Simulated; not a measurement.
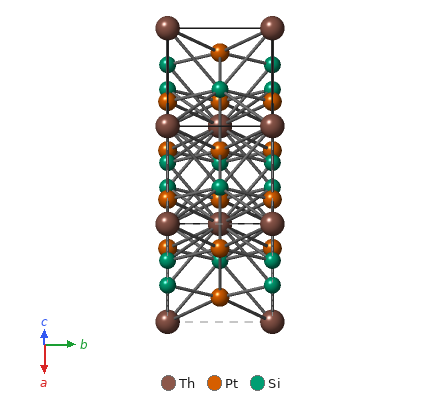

The structure, seen along [101]; the drawing may span several cells.

Structure (in its standard cell), the input geometry of an electronic-structure calculation (not necessarily at equilibrium):

```cif
data_structure
_symmetry_space_group_name_H-M 'I4/mmm'
_symmetry_Int_Tables_number 139
_cell_length_a 4.2029
_cell_length_b 4.2029
_cell_length_c 11.0067
_cell_angle_alpha 90.000
_cell_angle_beta 90.000
_cell_angle_gamma 90.000
_cell_volume 194.43
loop_
_atom_site_label
_atom_site_type_symbol
_atom_site_symmetry_multiplicity
_atom_site_Wyckoff_symbol
_atom_site_fract_x
_atom_site_fract_y
_atom_site_fract_z
_atom_site_occupancy
Th1 Th 2 a 0.00000 0.00000 0.00000 1
Pt1 Pt 4 d 0.00000 0.50000 0.25000 1
Si1 Si 4 e 0.00000 0.00000 0.37400 1
```

> What does the kinematic electron diffraction pattern along [101] look like at 300 kV (B = 0.8 Å²)?

The spots form a rectangular net whose two shortest vectors correspond to d = 3.93 Å and 2.10 Å, 90.0° apart. They are 1 0 -1 and 0 2 0. The pattern has symmetry 2mm. The lattice centring (I) removes all reflections that break h + k + l = 2n.

Strongest reflections with d > 0.80 Å, one of each family (|F|² from tabulated Gaussian fits of the electron scattering factors, times a small damping for the curvature of the Ewald sphere):

```
   hkl  d (Å)  I (strongest = 100)
 0 2 0  2.101                  100
 0 4 0  1.051                   17
1 0 -1  3.926                   10
4 0 -4  0.982                    7
3 0 -3  1.309                    6
4 2 -4  0.889                    5
```

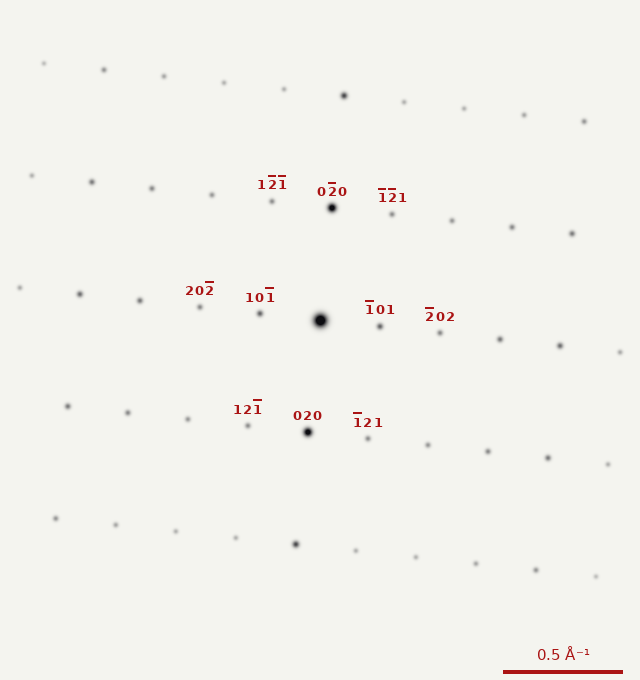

Calculated pattern, seen from the source side with [101] pointing towards the source.

Time and hardware: the PBE single point behind this (5 atoms in its input) took 1.7 s (wall time) on 8 threads of AMD EPYC 7R43 (Zen 3). Command: `dft run input.yaml --threads 8 --pin off --max-ram 12288MiB --backend cpu --events-out ev --progress --plain --runs-dir out`. The host was shared with other jobs. The program was a development build.
